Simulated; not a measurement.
Input file:

```
crystal:
  lattice:
    - [0.0082819749, -0.0152210333, 5.7339048865]
    - [5.1192050438, 2.9559286529, -0.0004469113]
    - [-6.8328554496, 5.9244124692, -0.0252817832]
  atoms:
    - { symbol: Ti, position: [0.00383834, 0.0039143391, 0.0031480556] }
    - { symbol: Ti, position: [0.0046546157, 0.2085135022, 0.3989229349] }
    - { symbol: Ti, position: [0.0045696976, 0.4043831235, 0.8035603999] }
    - { symbol: Ti, position: [0.0008015659, 0.5917008291, 0.1970806777] }
    - { symbol: Ti, position: [0.0012184474, 0.7916049721, 0.5974308108] }
    - { symbol: S, position: [0.2510453074, 0.266134886, 0.2005690119] }
    - { symbol: S, position: [0.2472409397, 0.4660661072, 0.6026477937] }
    - { symbol: S, position: [0.2468157586, 0.669755259, 0.0023571568] }
    - { symbol: Se, position: [0.2741744995, 0.867000358, 0.3989956982] }
    - { symbol: Se, position: [0.2753720815, 0.0657190116, 0.8002221383] }
    - { symbol: S, position: [0.7546635554, 0.331177842, 0.9980403934] }
    - { symbol: S, position: [0.7538088587, 0.5340276748, 0.3972314688] }
    - { symbol: Se, position: [0.7254020206, 0.7344370652, 0.8003899375] }
    - { symbol: Se, position: [0.7260220189, 0.9327249008, 0.2004225483] }
    - { symbol: Se, position: [0.7303722933, 0.1328401292, 0.5989809741] }
basis:
  ecutwfc: 420
kpoints:
  mp_grid: { grid: [6, 6, 4] }
hamiltonian:
  xc: pbe
  dispersion: d3bj
scf:
  occupations: { method: gaussian, width: 0.1 }
output:
  forces: true
  stress: true
  eigenvalues: true
  write_density: true
  write_potential: true
  elf: true
  volumetric_format: npy
relax:
  adjacent_minimum: "off"
  f_tol: 0.005
  max_steps: 80
  cell: { stress_tol: 0.05 }
```

Launched as:

```sh
dft run input.yaml --threads 4 --pin off --max-ram 10240MiB --backend cpu --events-out ev --progress --plain --runs-dir out
```

Below, planes, directions and counts refer to the conventional cell (a = 5.74 Å, b = 5.92 Å, c = 9.05 Å, α = 70.91°, β = 89.65°, γ = 89.94°).

The fields are those of the relaxed geometry.

Space group P1; a generated structure, not necessarily the stable one; computed without spin polarisation.

Computed with an electronic-structure code, DFT PBE+D3(BJ), scalar-relativistic, plane waves, PAW.

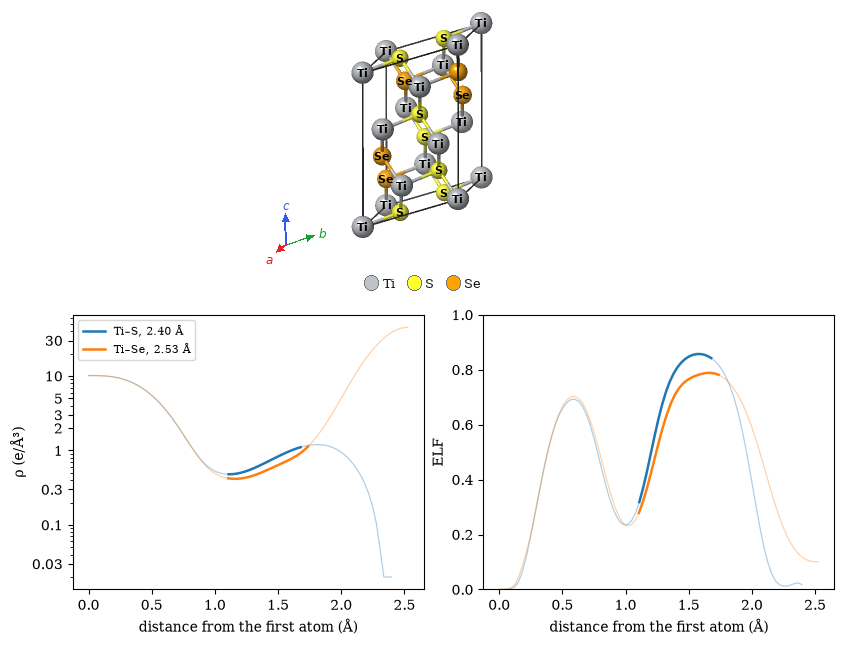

TiSeS. Valence pseudo-density and ELF along straight lines between neighbouring atoms. Thin, pale parts lie inside the atomic spheres. The structure is drawn too.

Core electrons are frozen (PAW), and the valence fields are smoothed inside the atomic spheres.

What can be read from the curves?

Ti–S (2.40 Å): ρ is about 0.5 e/Å³ halfway; the ELF peaks at about 0.85 in the valence shell of S, 0.8 Å from its nucleus, and is about 0.50 at the midpoint.
Ti–Se (2.53 Å): ρ at the midpoint is about 0.44 e/Å³; the ELF is about 0.55 at the midpoint.

The PBE+D3(BJ) cell relaxation behind this (15 atoms in its input) took 7.4 min (wall time) on 4 threads of AMD EPYC 7R43 (Zen 3), with a peak memory of 2 GiB. The host was shared, and the program was a development build.
